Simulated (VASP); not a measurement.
Single-point calculation of BeS (part 1 of 2)

System: BeS (P1, 2 atoms in the cell).
Method: DFT, LDA, plane waves, PAW (VASP 6.6.1).

The structure was built on a prototype by a generator. It belongs to a series of runs on one base structure; here: strained and displaced.

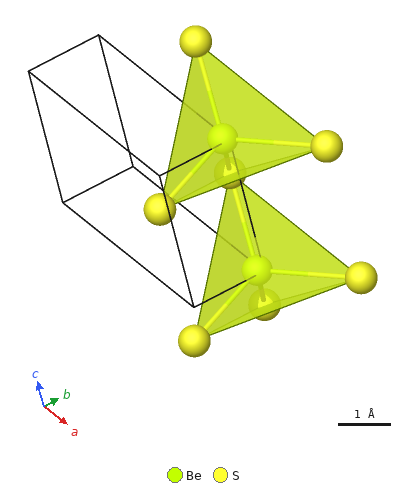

The structure as given in the input (polyhedral view of the reduced cell, seen slightly off an axis; polyhedra are completed across the faces of the cell).

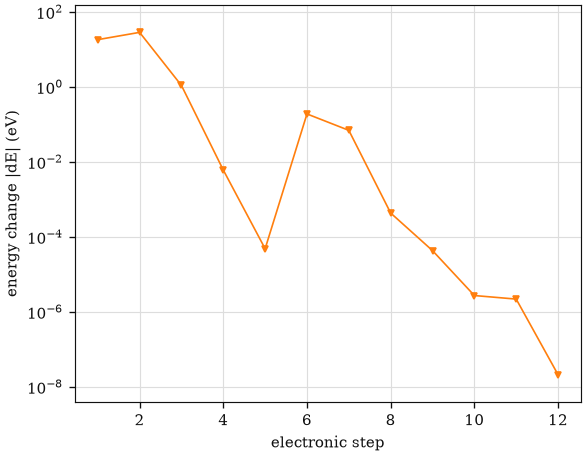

Convergence of the self-consistent field: energy change |dE| against the electronic step. It takes 12 electronic steps. The density is held fixed in the first few steps, and dE rises again when its update begins.

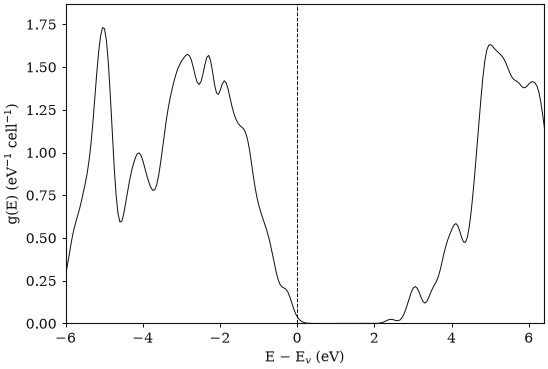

Density of states (the curve is built from the levels of the k mesh with Gaussians 0.3 eV wide, which also blur the band edges), with energies from the valence-band top. There is a gap of 2.40 eV on the k-point mesh. Small ripples come from the finite k-point mesh.

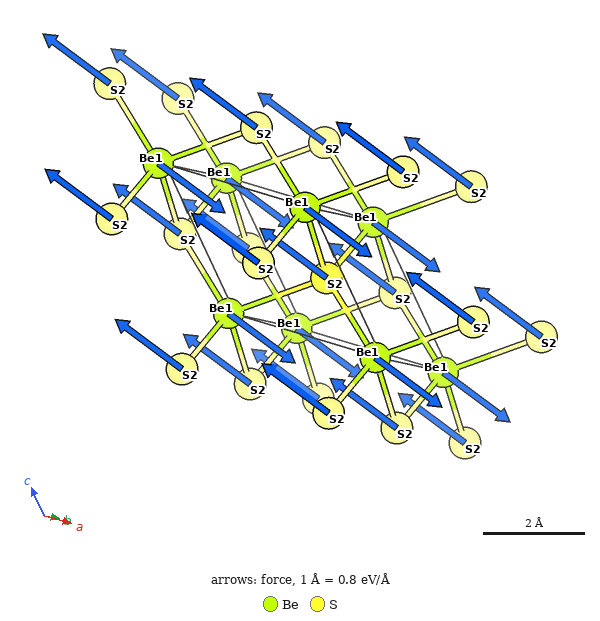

Forces on the atoms as blue arrows (ball-and-stick view of the reduced cell, seen at an oblique angle; neighbours outside the cell are drawn fainter; atoms are numbered from 1 in the order of the input). The largest act on Be1 (1.35 eV/Å); S2 (1.35 eV/Å). The geometry is not a stationary point of this energy.

The input and output of the run follow.

**INCAR**
```
ENCUT = 520.000000
SIGMA = 0.020000
EDIFF = 1.00e-07
GGA = CA
PREC = Accurate
IBRION = -1
ISIF = 2
ISMEAR = -1
NBANDS = 11
NELM = 120
NSW = 0
LASPH = .TRUE.
LCHARG = .TRUE.
LELF = .TRUE.
LWAVE = .FALSE.
LREAL = .FALSE.
```

**KPOINTS**
```
KPOINTS created by Atomic Simulation Environment
0
Gamma
8 8 8
0 0 0
```

**POSCAR**
```
Be S
 1.0000000000000000
    -0.0083000000000000    2.4096000000000002    2.3793000000000002
     2.4880000000000000    0.0256000000000000    2.3454000000000002
     2.5222000000000002    2.4100000000000001   -0.0087000000000000
 Be  S
   1   1
Cartesian
  2.4988274900000000  2.4121509600000000  4.5649160100000001
  1.2882974500000000  1.1442051600000001  1.1454284400000001
```

Run as:
```bash
mpirun -np 1 vasp_std
```

**OSZICAR**
```
N       E                     dE             d eps       ncg     rms          rms(c)
DAV:   1     0.180672267752E+02    0.18067E+02   -0.37738E+03  5736   0.618E+02
DAV:   2    -0.101873978279E+02   -0.28255E+02   -0.27283E+02  7419   0.110E+02
DAV:   3    -0.112721470535E+02   -0.10847E+01   -0.10830E+01  7298   0.219E+01
DAV:   4    -0.112781643796E+02   -0.60173E-02   -0.60166E-02  6840   0.187E+00
DAV:   5    -0.112782122551E+02   -0.47876E-04   -0.47875E-04  7284   0.165E-01    0.582E+00
DAV:   6    -0.110897639344E+02    0.18845E+00   -0.15332E-01  6579   0.181E+00    0.384E+00
DAV:   7    -0.110209224540E+02    0.68841E-01   -0.15199E-01  6888   0.189E+00    0.920E-01
DAV:   8    -0.110204937270E+02    0.42873E-03   -0.81970E-03  6852   0.516E-01    0.220E-01
DAV:   9    -0.110204511407E+02    0.42586E-04   -0.36638E-04  6725   0.125E-01    0.621E-02
DAV:  10    -0.110204484424E+02    0.26983E-05   -0.24754E-05  6889   0.274E-02    0.172E-02
DAV:  11    -0.110204506096E+02   -0.21672E-05   -0.27758E-06  6642   0.112E-02    0.106E-02
DAV:  12    -0.110204505887E+02    0.20885E-07   -0.86207E-08  4965   0.207E-03
   1 F= -.11020451E+02 E0= -.11020451E+02  d E =-.185190E-12
```

**Parts of OUTCAR**
```
k-points           NKPTS =    260   k-points in BZ     NKDIM =    260   number of bands    NBANDS=     11

   NELECT =       8.0000    total number of electrons

   dimension x,y,z NGX =    28 NGY =   28 NGZ =   28
   dimension x,y,z NGXF=    56 NGYF=   56 NGZF=   56

  energy-cutoff  :      520.00
  volume of cell :       28.47
      direct lattice vectors                 reciprocal lattice vectors
    -0.008300000  2.409600000  2.379300000    -0.198574523  0.208571574  0.208371272
     2.488000000  0.025600000  2.345400000     0.202173186 -0.210812303  0.214202229
     2.522200000  2.410000000 -0.008700000     0.196393999  0.208640137 -0.210612031

 k-points in reciprocal lattice and weights: KPOINTS created by Atomic Simulation Env
   0.00000000  0.00000000  0.00000000       0.002
   0.12500000  0.00000000  0.00000000       0.004
   0.25000000  0.00000000  0.00000000       0.004
   0.37500000  0.00000000  0.00000000       0.004
   0.50000000  0.00000000  0.00000000       0.002
   0.00000000  0.12500000 -0.00000000       0.004
   0.12500000  0.12500000 -0.00000000       0.004
   0.25000000  0.12500000  0.00000000       0.004
   0.37500000  0.12500000  0.00000000       0.004
   0.50000000  0.12500000  0.00000000       0.004
  -0.37500000  0.12500000 -0.00000000       0.004
  -0.25000000  0.12500000 -0.00000000       0.004
  -0.12500000  0.12500000 -0.00000000       0.004
   0.00000000  0.25000000 -0.00000000       0.004
   0.12500000  0.25000000 -0.00000000       0.004
   0.25000000  0.25000000 -0.00000000       0.004
   0.37500000  0.25000000  0.00000000       0.004
   0.50000000  0.25000000  0.00000000       0.004
  -0.37500000  0.25000000 -0.00000000       0.004
  -0.25000000  0.25000000 -0.00000000       0.004
  -0.12500000  0.25000000 -0.00000000       0.004
  -0.00000000  0.37500000 -0.00000000       0.004
   0.12500000  0.37500000 -0.00000000       0.004
   0.25000000  0.37500000 -0.00000000       0.004
   0.37500000  0.37500000 -0.00000000       0.004
   0.50000000  0.37500000  0.00000000       0.004
  -0.37500000  0.37500000 -0.00000000       0.004
  -0.25000000  0.37500000 -0.00000000       0.004
  -0.12500000  0.37500000 -0.00000000       0.004
   0.00000000  0.50000000 -0.00000000       0.002
   0.12500000  0.50000000 -0.00000000       0.004
   0.25000000  0.50000000 -0.00000000       0.004
   0.37500000  0.50000000 -0.00000000       0.004
   0.50000000  0.50000000 -0.00000000       0.002
   0.00000000 -0.00000000  0.12500000       0.004
   0.12500000 -0.00000000  0.12500000       0.004
   0.25000000  0.00000000  0.12500000       0.004
   0.37500000  0.00000000  0.12500000       0.004
   0.50000000 -0.00000000  0.12500000       0.004
  -0.37500000 -0.00000000  0.12500000       0.004
  -0.25000000 -0.00000000  0.12500000       0.004
  -0.12500000 -0.00000000  0.12500000       0.004
   0.00000000  0.12500000  0.12500000       0.004
   0.12500000  0.12500000  0.12500000       0.004
   0.25000000  0.12500000  0.12500000       0.004
   0.37500000  0.12500000  0.12500000       0.004
   0.50000000  0.12500000  0.12500000       0.004
  -0.37500000  0.12500000  0.12500000       0.004
  -0.25000000  0.12500000  0.12500000       0.004
  -0.12500000  0.12500000  0.12500000       0.004
   0.00000000  0.25000000  0.12500000       0.004
   0.12500000  0.25000000  0.12500000       0.004
   0.25000000  0.25000000  0.12500000       0.004
   0.37500000  0.25000000  0.12500000       0.004
   0.50000000  0.25000000  0.12500000       0.004
  -0.37500000  0.25000000  0.12500000       0.004
  -0.25000000  0.25000000  0.12500000       0.004
  -0.12500000  0.25000000  0.12500000       0.004
  -0.00000000  0.37500000  0.12500000       0.004
   0.12500000  0.37500000  0.12500000       0.004
   0.25000000  0.37500000  0.12500000       0.004
   0.37500000  0.37500000  0.12500000       0.004
   0.50000000  0.37500000  0.12500000       0.004
  -0.37500000  0.37500000  0.12500000       0.004
  -0.25000000  0.37500000  0.12500000       0.004
  -0.12500000  0.37500000  0.12500000       0.004
   0.00000000  0.50000000  0.12500000       0.004
   0.12500000  0.50000000  0.12500000       0.004
   0.25000000  0.50000000  0.12500000       0.004
   0.37500000  0.50000000  0.12500000       0.004
   0.50000000  0.50000000  0.12500000       0.004
  -0.37500000  0.50000000  0.12500000       0.004
  -0.25000000  0.50000000  0.12500000       0.004
  -0.12500000  0.50000000  0.12500000       0.004
   0.00000000 -0.37500000  0.12500000       0.004
   0.12500000 -0.37500000  0.12500000       0.004
   0.25000000 -0.37500000  0.12500000       0.004
   0.37500000 -0.37500000  0.12500000       0.004
   0.50000000 -0.37500000  0.12500000       0.004
  -0.37500000 -0.37500000  0.12500000       0.004
  -0.25000000 -0.37500000  0.12500000       0.004
  -0.12500000 -0.37500000  0.12500000       0.004
   0.00000000 -0.25000000  0.12500000       0.004
   0.12500000 -0.25000000  0.12500000       0.004
   0.25000000 -0.25000000  0.12500000       0.004
   0.37500000 -0.25000000  0.12500000       0.004
   0.50000000 -0.25000000  0.12500000       0.004
  -0.37500000 -0.25000000  0.12500000       0.004
  -0.25000000 -0.25000000  0.12500000       0.004
  -0.12500000 -0.25000000  0.12500000       0.004
   0.00000000 -0.12500000  0.12500000       0.004
   0.12500000 -0.12500000  0.12500000       0.004
   0.25000000 -0.12500000  0.12500000       0.004
   0.37500000 -0.12500000  0.12500000       0.004
   0.50000000 -0.12500000  0.12500000       0.004
  -0.37500000 -0.12500000  0.12500000       0.004
  -0.25000000 -0.12500000  0.12500000       0.004
  -0.12500000 -0.12500000  0.12500000       0.004
   0.00000000 -0.00000000  0.25000000       0.004
   0.12500000 -0.00000000  0.25000000       0.004
   0.25000000 -0.00000000  0.25000000       0.004
   0.37500000  0.00000000  0.25000000       0.004
   0.50000000  0.00000000  0.25000000       0.004
  -0.37500000  0.00000000  0.25000000       0.004
  -0.25000000 -0.00000000  0.25000000       0.004
  -0.12500000  0.00000000  0.25000000       0.004
   0.00000000  0.12500000  0.25000000       0.004
   0.12500000  0.12500000  0.25000000       0.004
   0.25000000  0.12500000  0.25000000       0.004
   0.37500000  0.12500000  0.25000000       0.004
   0.50000000  0.12500000  0.25000000       0.004
  -0.37500000  0.12500000  0.25000000       0.004
  -0.25000000  0.12500000  0.25000000       0.004
  -0.12500000  0.12500000  0.25000000       0.004
   0.00000000  0.25000000  0.25000000       0.004
   0.12500000  0.25000000  0.25000000       0.004
   0.25000000  0.25000000  0.25000000       0.004
   0.37500000  0.25000000  0.25000000       0.004
   0.50000000  0.25000000  0.25000000       0.004
  -0.37500000  0.25000000  0.25000000       0.004
  -0.25000000  0.25000000  0.25000000       0.004
  -0.12500000  0.25000000  0.25000000       0.004
  -0.00000000  0.37500000  0.25000000       0.004
   0.12500000  0.37500000  0.25000000       0.004
   0.25000000  0.37500000  0.25000000       0.004
   0.37500000  0.37500000  0.25000000       0.004
   0.50000000  0.37500000  0.25000000       0.004
  -0.37500000  0.37500000  0.25000000       0.004
  -0.25000000  0.37500000  0.25000000       0.004
  -0.12500000  0.37500000  0.25000000       0.004
   0.00000000  0.50000000  0.25000000       0.004
   0.12500000  0.50000000  0.25000000       0.004
   0.25000000  0.50000000  0.25000000       0.004
   0.37500000  0.50000000  0.25000000       0.004
   0.50000000  0.50000000  0.25000000       0.004
  -0.37500000  0.50000000  0.25000000       0.004
  -0.25000000  0.50000000  0.25000000       0.004
  -0.12500000  0.50000000  0.25000000       0.004
   0.00000000 -0.37500000  0.25000000       0.004
   0.12500000 -0.37500000  0.25000000       0.004
   0.25000000 -0.37500000  0.25000000       0.004
   0.37500000 -0.37500000  0.25000000       0.004
   0.50000000 -0.37500000  0.25000000       0.004
```

Timing: the LDA single point behind this (2 atoms in its input) needed 29 s (wall time) on one MPI rank of Intel Xeon 6975P-C. The host was shared with other jobs, which can slow a run.
